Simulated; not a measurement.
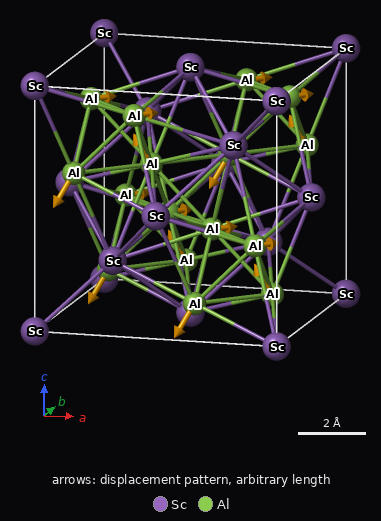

One vibrational mode of crystalline ScAl2 (a generated structure) at the zone centre. Displacements are drawn as orange arrows; their common scale and sign are arbitrary. Style: ball-and-stick. Shown: the conventional cell (4 times the calculation's cell), slightly off an axis. Lengths and directions refer to the drawn axes.

Level of theory: DFT PBE, scalar-relativistic, plane waves, PAW.

Input
```yaml
crystal:
  lattice:
    - [0.0, 3.7948299926, 3.7948299926]
    - [3.7948299926, 0.0, 3.7948299926]
    - [3.7948299926, 3.7948299926, 0.0]
  atoms:
    - { symbol: Sc, position: [0.0, 0.0, 0.0] }
    - { symbol: Sc, position: [0.25, 0.25, 0.25] }
    - { symbol: Al, position: [0.625, 0.625, 0.625] }
    - { symbol: Al, position: [0.125, 0.625, 0.625] }
    - { symbol: Al, position: [0.625, 0.625, 0.125] }
    - { symbol: Al, position: [0.625, 0.125, 0.625] }
basis:
  ecutwfc: 420
kpoints:
  mp_grid: { grid: [8, 8, 8] }
hamiltonian:
  xc: pbe
scf:
  occupations: { method: fermi_dirac, width: 0.15 }
output:
  eigenvalues: true
phonons:
  method: dfpt
  eigenvectors: true
  qmesh: [2, 2, 2]
  temperatures: { t_max: 1000, t_step: 100 }
  qpath:
    path:
      - [[0.0, 0.0, 0.0], [0.5, 0.0, 0.5], [0.625, 0.25, 0.625]]
      - [[0.375, 0.375, 0.75], [0.0, 0.0, 0.0], [0.5, 0.5, 0.5], [0.5, 0.25, 0.75], [0.5, 0.0, 0.5]]
    npoints: 8
```

Launched with:
```bash
dft run input.yaml --threads 1 --pin off --max-ram 2560MiB --backend cpu --events-out ev --progress --plain --runs-dir out
```

The frequencies depend somewhat on the k-mesh and the smearing.

Q: What mode is this, and where does it lie in the spectrum?

A: This is the T₁u mode (triply degenerate; one member of the set is drawn) at 10.3 THz, optical level 5 of 6, counted from below, infrared-active by symmetry. The Sc atoms hardly move. In this calculation the crystal has no gap, so free carriers would screen its infrared response.

Run time: the PBE phonon run behind this took 3.7 min (wall time) on one thread of Intel Xeon 6975P-C (Granite Rapids), with a peak memory of 1.5 GiB. The host was shared, so the time is rough. The program was a development build.
